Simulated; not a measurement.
## Geometry relaxation of Zr3S2 (part 1 of 2)

Zr3S2 (I-4m2, 5 atoms in the cell), computed with DFT PBE, scalar-relativistic, plane waves, PAW, no spin polarisation.

The structure was made by a generator, so it may or may not be a known phase. Figures and captions count atoms from 1; the log counts them from 0 in places.

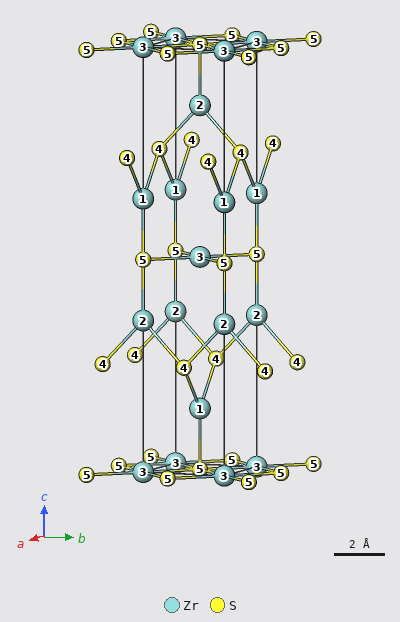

Figure 1. The input geometry (ball-and-stick view of the cell 2 times as large as that of the calculation, set on its symmetry axes, seen slightly off an axis; bonded neighbours outside the cell are drawn too; atoms are numbered from 1 in the order of the input). Near neighbours in the crystal (not all of them lie inside the picture): Zr has 3 S at 2.48 to 2.56 Å; Zr has 4 S at 2.50 Å; S has 4 Zr at 2.56 Å; S has 6 Zr at 2.48 to 2.50 Å.

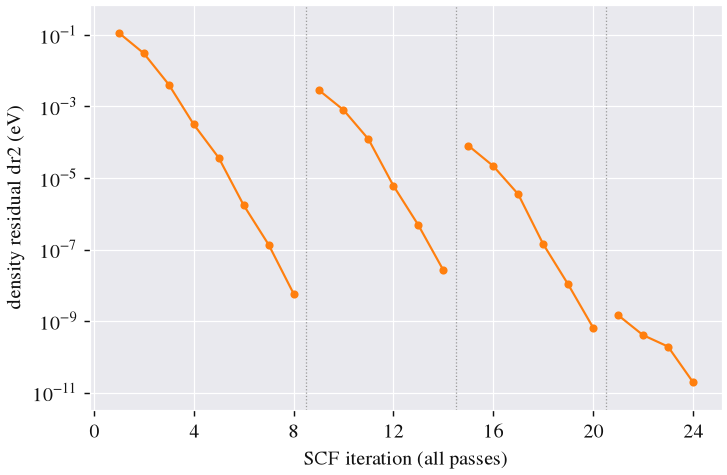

Figure 2. Convergence of the self-consistent field: density residual dr2 against the SCF iteration. The dotted lines part the SCF passes of the relaxation: geometry steps, rejected trials and re-solves on a re-selected basis. The passes take 8, 6, 6 and 4 iterations.

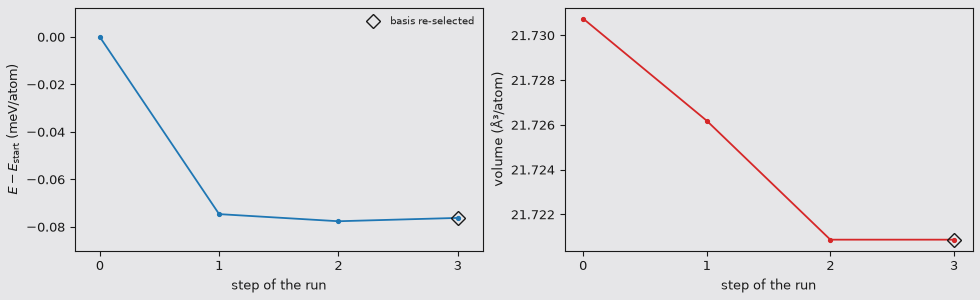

Figure 3. Progress of the relaxation, step by step (the first geometry is step 0 here and step 1 in the log). The energy falls by 0.1 meV per atom in 2 geometry steps. The largest force component goes from 0.071 to under 0.0001 eV/Å. Pressure: −0.01 GPa at the start and 0.01 GPa at the end. The largest moves relative to the cell, 0.005 Å, are those of Zr1 and Zr2. S stays in place. Among the contacts that change: Zr1–S5 2.484 → 2.489 Å. The space group stays I-4m2 (No. 119). A last SCF at the same geometry on a re-selected plane-wave basis shifts the energy by +0.0 meV per atom. (Atoms are counted from 1 in the order of the input.)

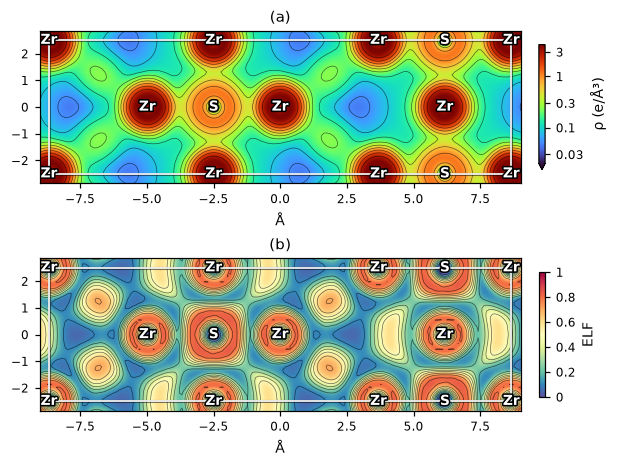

Figure 4. (a) valence charge density (pseudo); (b) ELF on the (110) plane of the conventional cell. Atoms in the plane: Zr and S. Zr–S (2.49 Å): the density is about 0.45 e/Å³ at the midpoint; the ELF is about 0.30 at the midpoint; no shared pair; the contact is polar. Away from the nuclei the density in this plane falls to 0.05 e/Å³ at its lowest. The strong features right at Zr lie inside the PAW spheres (semicore, d or f shells) and say nothing about bonding. The fields are those of the smooth PAW valence density.

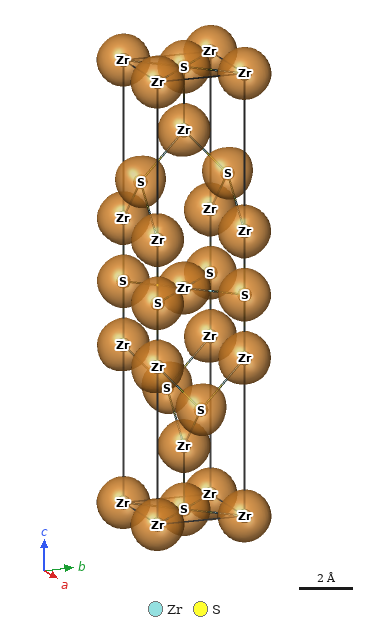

Figure 5. Isosurface of the valence charge density (pseudo) at 0.6 e/Å³ (orange), seen slightly off an axis. Sticks mark near contacts. The outline is the cell set on symmetry axes. At this value the density breaks into separate islands; it holds about 65 % of the electrons treated as valence (semicore included). It is pinched off along the Zr–S (2.49 Å) and Zr–S (2.56 Å) contacts. On the grid the lowest density along these lines, outside the cores, is 0.44 e/Å³ (Zr–S, 2.49 Å) and 0.42 e/Å³ (Zr–S, 2.56 Å).

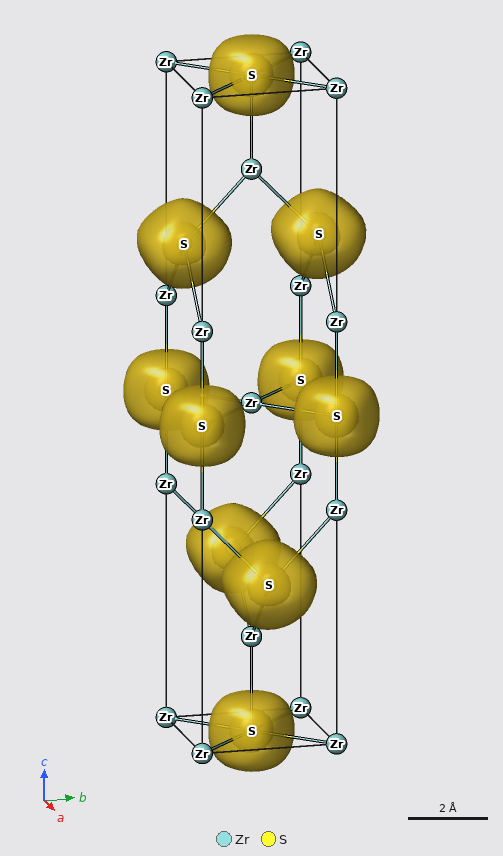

Figure 6. Isosurface of the ELF at 0.7 (yellow), seen slightly off an axis. Core shells and regions of very low density are left out. Sticks mark near contacts. The outline is the cell set on symmetry axes. Values along some short contacts: Zr–S (2.49 Å): the ELF is about 0.30 at the midpoint (no shared pair; the contact is polar). Zr–S (2.56 Å): the ELF is about 0.35 at the midpoint (a polar contact without a shared pair, in a metal).

These pictures come from the run below.

## Input
```yaml
crystal:
  lattice:
    - [-1.7706136478, 1.7706136478, 8.6643693547]
    - [1.7706136478, -1.7706136478, 8.6643693547]
    - [1.7706136478, 1.7706136478, -8.6643693547]
  atoms:
    - { symbol: Zr, position: [0.6433249261, 0.6433249261, 0.0] }
    - { symbol: Zr, position: [0.3566750739, 0.3566750739, 0.0] }
    - { symbol: Zr, position: [0.0, 0.0, 0.0] }
    - { symbol: S, position: [0.75, 0.25, 0.5] }
    - { symbol: S, position: [0.5, 0.5, 0.0] }
basis:
  ecutwfc: 420
kpoints:
  mp_grid: { grid: [14, 14, 14] }
hamiltonian:
  xc: pbe
scf:
  occupations: { method: gaussian, width: 0.1 }
output:
  forces: true
  stress: true
  eigenvalues: true
  write_density: true
  write_potential: true
  elf: true
  volumetric_format: npy
relax:
  adjacent_minimum: "off"
  f_tol: 0.01
  max_steps: 80
  cell: { stress_tol: 0.05 }
```

Launch command:
```bash
dft run input.yaml --threads 1 --pin off --max-ram 2560MiB --backend cpu --events-out ev --progress --plain --runs-dir out
```

## Log
```
basis.fft_grid_basis auto: the FFT boxes are laid along the combinations [[1, -1, 0], [0, 1, 0], [1, 0, 1]] of the cell's own vectors, 5.008, 9.019 and 3.541 Å long. The dense box has 36×64×24 points. Along the cell's own vectors, as sized, it would have 64×64×64, 4.74 times as many. Of the 8 symmetry operations that the crystal satisfies within crystal.symmetry.tolerance (time reversal apart; of a slab, those that keep its plane) the dense box along the cell's own vectors carries 8, and the one as laid loses 7 of those. basis.fft_grid_basis: typed keeps the cell's own vectors: state it where this run's energies or levels are differenced outside the engine with another run's, or held beside a run that keeps those vectors. Those combinations have planes normal to reciprocal vector 3, as the cell's own vectors have. Each planar average written beside output.write_density, output.write_potential has a row for each plane of the box: 24. The volumetric files lie along those combinations, not along the cell's own vectors: a cube or XSF file states them, and fields.json those of NumPy files.
Engine: dft, x86_64-unknown-linux-gnu
Pseudopotentials: kind: paw
Pseudopotential: Zr, paw, valence charge 12, recommended cutoff 420 eV (normal), Zr.paw
Pseudopotential: S, paw, valence charge 6, recommended cutoff 420 eV (normal), S.paw
Functional definition: PBE
  parameter kappa = 0.804
  parameter beta = 0.06672455060314922
  exchange = pbe_x(kappa = kappa, mu = beta*pi^2/3)
  correlation = pbe_c(beta = beta)
Crystal: 5 atoms, lattice volume = 108.654 Å³
Basis set: ecut = 420 eV, 2109 PW (Γ), FFT grids on a1−a2, a2, a1+a3, exchange–correlation on 72×128×48 points (8 copies of the dense FFT grid, shifted against one another)
Bands: 29, of which v1, the nominal top of the filled ones, is band 24 counted from 1 (23 counted from 0)
Symmetry: 8 space group operations
Space group: I-4m2 (ITA 119), of the structure as read, at distance tolerance 4.8e-5 Å
k-points: 244 of 2744 (time reversal used)
Non-local potential: Zr, projectors of the file, l = 0: 3, l = 1: 2, l = 2: 2, l = 3: 2
Non-local potential: S, projectors of the file, l = 0: 2, l = 1: 2, l = 2: 2
PAW form: soft (Blöchl's): semilocal exchange-correlation on the pseudo side does not see the compensation charge
PAW one-centre angular grid: Zr, 590 points (default); XC on 64 Gauss nodes
PAW one-centre angular grid: S, 110 points (default); XC on 64 Gauss nodes
Initial density: superposition of atomic densities (neutral atoms: chi_scale 0, normalization atom), corrected by the library's trained network
Initial wavefunctions: pseudopotential atomic-orbital guess
Functional: x = pbe(κ = 0.804, μ = 0.2195149727645171), c = pbe(β = 0.06672455060314922)
SCF iter   1: F=—  HF=-14360.680802 eV  |F-HF|=—  |Δ(HF+E_count)|=         —  Δρ=5.89e-3  dr2=1.15e-1  ethr=1.77e-3  ⟨swp⟩=4.8  Hψ=29186  notcnv=0
preconditioner: auto → Kerker (q_TF=auto, 2.381 Å⁻¹)  [metal: Δε(μ)=0.006 eV  Ē_g=6.469 eV  σ=0.100 eV  W_gap=0.03  n_scr=22 (ndim 8)  ℏωp=17.5 eV  f_vac=0.000  D(μ)=3.12/eV (n_scr^D=22)]
SCF iter   2: F=—  HF=-14360.669095 eV  |F-HF|=—  |Δ(HF+E_count)|=   1.17e-2  Δρ=3.12e-3  dr2=3.07e-2  ethr=2.39e-4  ⟨swp⟩=1.0  Hψ=9028  notcnv=0
SCF iter   3: F=—  HF=-14360.666497 eV  |F-HF|=—  |Δ(HF+E_count)|=   2.60e-3  Δρ=7.90e-4  dr2=4.12e-3  ethr=6.39e-5  ⟨swp⟩=2.3  Hψ=9297  notcnv=0
SCF iter   4: F=—  HF=-14360.666096 eV  |F-HF|=—  |Δ(HF+E_count)|=   4.02e-4  Δρ=2.67e-4  dr2=3.16e-4  ethr=8.58e-6  ⟨swp⟩=1.9  Hψ=7571  notcnv=0
SCF iter   5: F=—  HF=-14360.666055 eV  |F-HF|=—  |Δ(HF+E_count)|=   4.09e-5  Δρ=1.02e-4  dr2=3.69e-5  ethr=6.59e-7  ⟨swp⟩=2.0  Hψ=8920  notcnv=0
SCF iter   6: F=—  HF=-14360.666097 eV  |F-HF|=—  |Δ(HF+E_count)|=   4.21e-5  Δρ=3.09e-5  dr2=1.74e-6  ethr=7.68e-8  ⟨swp⟩=2.1  Hψ=9683  notcnv=0  defer=1
SCF iter   7: F=—  HF=-14360.666097 eV  |F-HF|=—  |Δ(HF+E_count)|=   2.96e-7  Δρ=7.81e-6  dr2=1.37e-7  ethr=3.63e-9  ⟨swp⟩=2.0  Hψ=10050  notcnv=0  defer=2
SCF iter   8: F=-14360.666097 eV  HF=-14360.666097 eV  |F-HF|=3.33e-10  |Δ(HF+E_count)|=   1.96e-8  Δρ=2.15e-6  dr2=5.84e-9  ethr=2.08e-10  ⟨swp⟩=9.6  Hψ=44265  notcnv=0
SCF 1 converged in 8 iterations: F = -14360.666097 eV  dr2 = 5.84e-9
  greatest PAW one-centre occupation: 0.996 electrons in one spin orbital (limit 2), on the Zr atom at site 1 (counted from 0), in its partial waves of l = 0
relax step   1: F+E_penalty+E_count = -14360.66609713 eV  Δ(F+E_penalty+E_count) = +0.000e0 eV  max|allowed force component| = 7.075e-2 eV/Å  Δτ_max = 0.0000 Å  P = -0.013 GPa  Ω = 108.654 Å³  (8 SCF iters, dr2 threshold 1.00e-7 eV, accepted)
Crystal: 5 atoms, lattice volume = 108.631 Å³
Initial density: handed on by an earlier stage of this run
Initial wavefunctions: those handed on with the density
iter 1 solved again at ethr=6.09e-6 eV; its pass at ethr=3.10e-3 eV (dr2=2.92e-3 eV) is discarded
```

Time and hardware: the PBE cell relaxation behind this (5 atoms in its input) took 6 min of wall time on one thread of Intel Xeon at 2.7 GHz, with a peak memory of 0.87 GiB. The host was shared with other jobs. The program was a development build.
